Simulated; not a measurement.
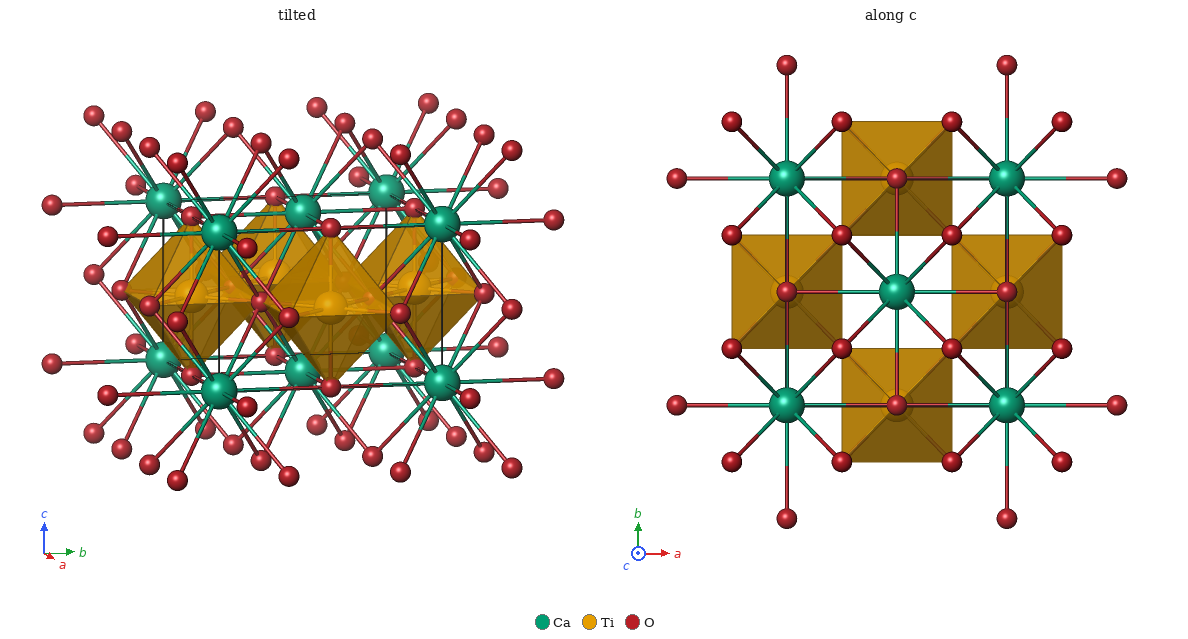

This polyhedral model is shown slightly off an axis and along the c axis. Atoms at the boundary of the conventional unit cell (the box) are drawn once for each face, edge or corner they touch. Some atoms of the next cells are drawn as well.

CaTiO3, space group Cmmm (No. 65), a = 5.366 Å, b = 5.529 Å, c = 3.852 Å, α = 90.00°, β = 90.00°, γ = 90.00°. Its origin is a structure type filled with these elements by a generator (whether the compound takes this form wasn't checked). The cell was then strained or its atoms displaced on purpose. It went into a calculation with the program.

This one geometry was computed with an electronic-structure code (DFT, plane waves, PAW) at three levels of theory: HSE06, r2SCAN and PBE. It was relaxed with r2SCAN and then strained.

Which level gives the highest pressure at this volume, and what does that say about its equilibrium volume?

Answer. Highest: PBE (4.4 GPa), which points to the largest equilibrium volume. Lowest, with the smallest volume: HSE06 (-1.3 GPa). Levels within 0.5 GPa of each other can't be told apart.

How does the band gap change with the level of theory?

Answer. PBE: a gap of 1.86 eV, indirect; r2SCAN: a gap of 2.25 eV, indirect; HSE06: a gap of 3.32 eV, indirect.

Collect the results in a table.

Answer.
| level | cutoff (eV) | k-mesh of the run's cell | gap (eV) | pressure (GPa) |
| --- | --- | --- | --- | --- |
| HSE06 | 420 | 4×4×4 | 3.32 | -1.3 |
| r2SCAN | 500 | 6×6×6 | 2.25 | 0.1 |
| PBE | 420 | 6×6×6 | 1.86 | 4.4 |

Gaps are taken on the k-mesh, the band path or extra points of each run.

Wall-clock times with 5 atoms in the input: PBE single point, 2.7 s; r2SCAN single point, 7.3 s; HSE06 single point, 38 s. They ran on 2 threads (processor not recorded). This isn't a like-for-like benchmark. The program was a development build.
